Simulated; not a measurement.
Band-structure calculation of W (part 2 of 2)

W (slab, 5 atoms in the cell); DFT PBE, spin-orbit coupling, plane waves, PAW; cutoff 420 eV, 13×13×1 k-mesh, Gaussian smearing of 0.1 eV. It belongs to a series of runs on one base structure; here: bands of the relaxed slab with spin-orbit coupling.

Geometry of the input (Å; fractional positions):
```
2.7570  0.0000  0.0000
-0.9190  2.5994  0.0000
0.0000  0.0000  24.0044
W  0.5000  0.5000  0.3157
W  0.0000  0.0000  0.4060
W  0.5000  0.5000  0.5000
W  0.0000  0.0000  0.5940
W  0.5000  0.5000  0.6843
```

Output, continued
```
  k-point 0: bands = ["-66.0567", "-66.0567", "-66.0272", "-66.0272", "-65.9645", "-65.9645", "-65.7983", "-65.7983", "-65.7979", "-65.7979", "-37.4148", "-37.4148", "-37.3316", "-37.3316", "-37.1854", "-37.1854", "-37.0194", "-37.0194", "-37.0097", "-37.0097", "-28.0545", "-28.0545", "-27.8523", "-27.8523", "-27.5003", "-27.5003", "-27.2475", "-27.2475", "-27.1978", "-27.1978", "-27.1733", "-27.1733", "-27.0871", "-27.0871", "-27.0342", "-27.0342", "-26.8430", "-26.8430", "-26.8416", "-26.8416", "-1.2972", "-1.2972", "-0.2600", "-0.2600", "1.1028", "1.1028", "1.8272", "1.8272", "1.8622", "1.8622", "4.4762", "4.4762", "4.8757", "4.8757", "5.6215", "5.6215", "6.1924", "6.1924", "6.3064", "6.3064", "6.4426", "6.4426", "6.5368", "6.5368", "6.6841", "6.6841", "6.7144", "6.7144", "7.1332", "7.1332", "7.8264", "7.8264", "7.9339", "7.9339", "8.5504", "8.5504", "9.5770", "9.5770", "9.6309", "9.6309", "9.7689", "9.7689", "9.9029", "9.9029", "10.1802", "10.1802", "10.1967", "10.1967", "10.3072", "10.3072", "10.3182", "10.3182", "10.6301", "10.6301", "10.8822", "10.8822", "11.0147", "11.0147", "11.9528", "11.9528", "12.3918", "12.3918"]
  k-point 1: bands = ["-66.0517", "-66.0517", "-66.0231", "-66.0231", "-65.9618", "-65.9618", "-65.7952", "-65.7952", "-65.7949", "-65.7949", "-37.4194", "-37.4194", "-37.3387", "-37.3387", "-37.1963", "-37.1963", "-37.0311", "-37.0311", "-37.0219", "-37.0219", "-28.0498", "-28.0498", "-27.8557", "-27.8557", "-27.5231", "-27.5231", "-27.2806", "-27.2806", "-27.2233", "-27.2233", "-27.2075", "-27.2075", "-27.0965", "-27.0965", "-27.0567", "-27.0567", "-26.8749", "-26.8749", "-26.8680", "-26.8680", "-1.0929", "-1.0929", "-0.0674", "-0.0674", "1.2940", "1.2940", "2.0303", "2.0303", "2.0710", "2.0710", "4.5202", "4.5202", "4.9022", "4.9022", "5.6309", "5.6309", "5.9984", "5.9984", "6.2028", "6.2028", "6.3196", "6.3196", "6.4325", "6.4325", "6.5477", "6.5477", "6.8957", "6.8957", "7.2965", "7.2965", "7.5655", "7.5655", "8.0910", "8.0910", "8.2602", "8.2602", "9.4064", "9.4064", "9.4946", "9.4946", "9.7948", "9.7948", "9.8305", "9.8305", "10.0477", "10.0477", "10.2242", "10.2242", "10.3413", "10.3413", "10.4599", "10.4599", "10.7652", "10.7652", "10.9973", "10.9973", "11.1718", "11.1718", "12.1208", "12.1208", "12.6151", "12.6151"]
  k-point 2: bands = ["-66.0375", "-66.0375", "-66.0118", "-66.0118", "-65.9546", "-65.9546", "-65.7866", "-65.7866", "-65.7864", "-65.7864", "-37.4318", "-37.4318", "-37.3587", "-37.3587", "-37.2275", "-37.2275", "-37.0641", "-37.0641", "-37.0558", "-37.0558", "-28.0396", "-28.0396", "-27.8719", "-27.8719", "-27.5963", "-27.5963", "-27.3795", "-27.3795", "-27.3153", "-27.3153", "-27.2417", "-27.2417", "-27.1881", "-27.1881", "-27.0818", "-27.0818", "-26.9550", "-26.9550", "-26.9224", "-26.9224", "-0.5171", "-0.5171", "0.4556", "0.4556", "1.7854", "1.7854", "2.5769", "2.5769", "2.6193", "2.6193", "4.6086", "4.6086", "4.9188", "4.9188", "5.5650", "5.5650", "5.6855", "5.6855", "5.7573", "5.7573", "6.1065", "6.1065", "6.2835", "6.2835", "6.3457", "6.3457", "6.9102", "6.9102", "7.2557", "7.2557", "7.5634", "7.5634", "7.8660", "7.8660", "8.7079", "8.7079", "9.2854", "9.2854", "9.3424", "9.3424", "9.6029", "9.6029", "9.7437", "9.7437", "10.0478", "10.0478", "10.2396", "10.2396", "10.4981", "10.4981", "10.6998", "10.6998", "10.9783", "10.9783", "11.1611", "11.1611", "11.3421", "11.3421", "12.5504", "12.5504", "13.2003", "13.2003"]
  k-point 48: bands = ["-65.9354", "-65.9354", "-65.9146", "-65.9146", "-65.8643", "-65.8643", "-65.6946", "-65.6946", "-65.6945", "-65.6945", "-37.6143", "-37.6143", "-37.5678", "-37.5678", "-37.4778", "-37.4778", "-37.3044", "-37.3044", "-37.3027", "-37.3027", "-28.1272", "-28.1272", "-28.1247", "-28.1247", "-28.0723", "-28.0723", "-28.0129", "-28.0129", "-27.8638", "-27.8638", "-27.8082", "-27.8082", "-27.7947", "-27.7947", "-27.5654", "-27.5654", "-27.3113", "-27.3113", "-27.2264", "-27.2264", "1.9946", "1.9946", "2.4049", "2.4049", "2.4707", "2.4707", "2.6633", "2.6633", "3.2468", "3.2468", "3.2665", "3.2665", "3.6085", "3.6085", "4.6411", "4.6411", "4.7013", "4.7013", "5.6955", "5.6955", "6.3589", "6.3589", "7.4906", "7.4906", "8.4484", "8.4484", "8.5670", "8.5670", "8.9291", "8.9291", "9.2879", "9.2879", "9.6420", "9.6420", "9.9169", "9.9169", "10.2036", "10.2036", "11.5537", "11.5537", "12.0521", "12.0521", "12.4680", "12.4680", "12.7811", "12.7811", "12.9672", "12.9672", "13.3358", "13.3358", "13.7139", "13.7139", "13.8116", "13.8116", "14.2326", "14.2326", "14.6315", "14.6315", "14.8650", "14.8650", "15.8121", "15.8121"]
--- Löwdin populations: 5 sites ---
  site symbol       q [e]
     0      W     13.8886
     1      W     13.8155
     2      W     13.8669
     3      W     13.8155
     4      W     13.8886
  spilling = 0.010355 (of n_electrons = 70.000000)
```

File populations.tsv
```
# site	symbol	l	j	q
# orbitals = lowdin
# n_electrons = 70.000000
# spilling = 0.010355
0	W	0_5S	0.5	1.971207
0	W	0_6S	0.5	0.997668
0	W	1_5P	0.5	1.996418
0	W	1_5P	1.5	3.988761
0	W	2_5D	1.5	2.271181
0	W	2_5D	2.5	2.663381
1	W	0_5S	0.5	1.961040
1	W	0_6S	0.5	0.878294
1	W	1_5P	0.5	1.997070
1	W	1_5P	1.5	3.989850
1	W	2_5D	1.5	2.222532
1	W	2_5D	2.5	2.766732
2	W	0_5S	0.5	1.962956
2	W	0_6S	0.5	0.899423
2	W	1_5P	0.5	1.996958
2	W	1_5P	1.5	3.990277
2	W	2_5D	1.5	2.256329
2	W	2_5D	2.5	2.760955
3	W	0_5S	0.5	1.961040
3	W	0_6S	0.5	0.878294
3	W	1_5P	0.5	1.997070
3	W	1_5P	1.5	3.989850
3	W	2_5D	1.5	2.222533
3	W	2_5D	2.5	2.766733
4	W	0_5S	0.5	1.971207
4	W	0_6S	0.5	0.997668
4	W	1_5P	0.5	1.996418
4	W	1_5P	1.5	3.988761
4	W	2_5D	1.5	2.271180
4	W	2_5D	2.5	2.663381
```

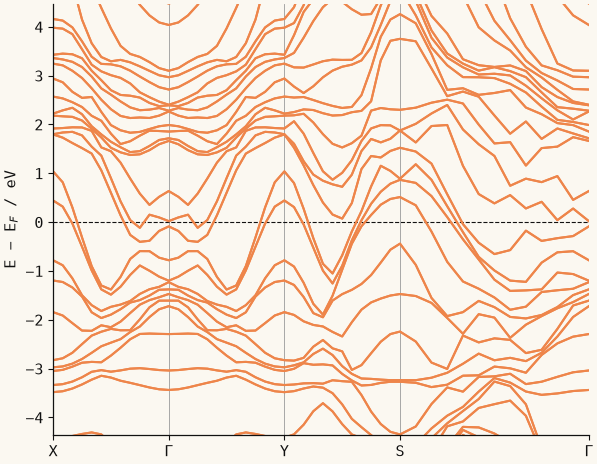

Fig. 1: Band structure along X–Γ–Y–S–Γ, with energies from the Fermi level. Bands cross the Fermi level: a metal at this level of theory.

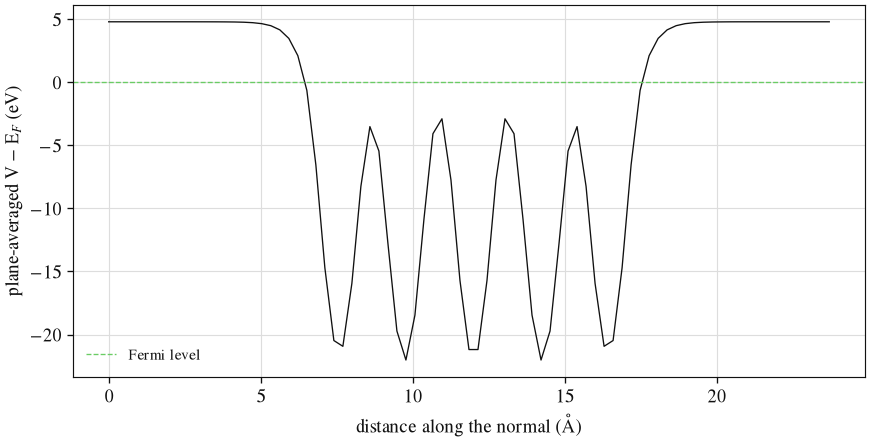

Fig. 2: Plane average of the electrostatic potential energy of an electron across the cell, from the Fermi level. The vacuum level lies 4.80 eV above the Fermi level.

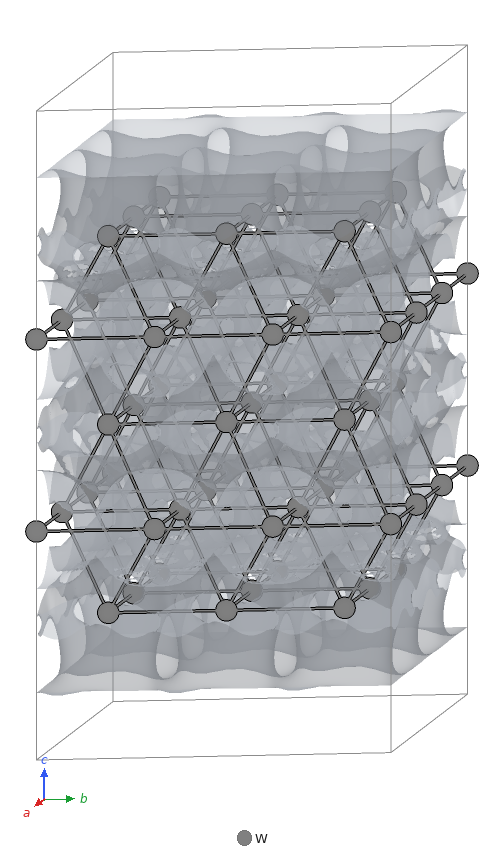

Fig. 3: Isosurface of the ELF at 0.4 (grey), seen slightly off an axis. Core shells and regions of very low density are left out. Sticks mark near contacts. Counts are for one cell; the picture repeats the cell along the surface. Along the contacts the grid gives the following. W–W (2.69 Å): the ELF is about 0.40 at the midpoint, which marks metallic bonding. W–W (2.76 Å): the ELF is about 0.40 at the midpoint (metallic bonding. The plotted fields are those of the smooth pseudo-waves, so they aren't physical inside the PAW spheres.

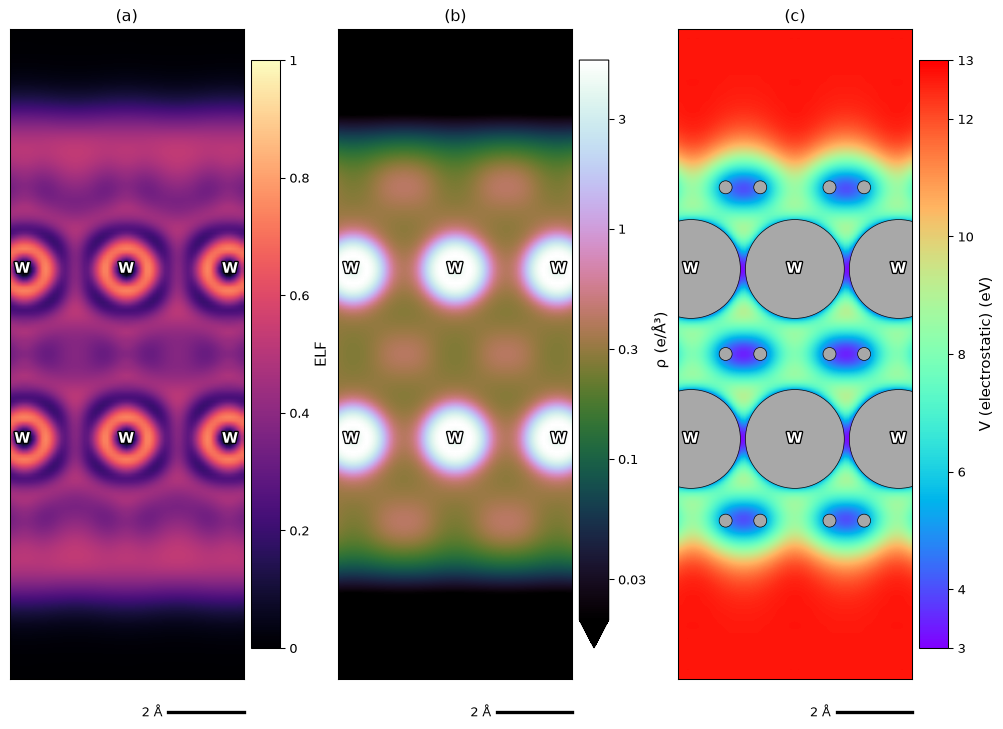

Fig. 4: (a) electron localisation function; (b) valence pseudo-density; (c) electrostatic potential energy of an electron on the (100) plane of the calculation cell, a cut from vacuum to vacuum. Grey discs, where drawn, cover atomic cores. Atoms in the plane: W. W–W (2.76 Å): ρ at the midpoint is about 0.4 e/Å³; the ELF is about 0.40 at the midpoint, as expected for metallic bonding. The density dies away to nearly zero in the vacuum. The strong features right at W lie inside the PAW spheres (semicore, d or f shells) and say nothing about bonding.

Results in brief

| quantity | value |
| --- | --- |
| outcome | converged |
| electrons treated | 70 |
| free energy | −52044.5151 eV |
| work function, top face | 4.80 eV |
| work function, bottom face | 4.80 eV |
| Fermi energy | 7.914 eV |
| gap on the k-point mesh | none (metallic) |
| net moment of the cell | 0.00 μB |
| integrated absolute moment | 0.00 μB |
| work function (upper face) | 4.80 eV |
| largest force (length of the vector) | 0.070 eV/Å |
| hardware | 2 threads of Arm Neoverse V1, 24 GiB of memory available, shared host |
| wall time | 7.5 min (CPU time 15 min) |
| peak memory | 1.8 GiB |

Remarks

The program warns: the exchange-correlation potential is rough where the density is thin.
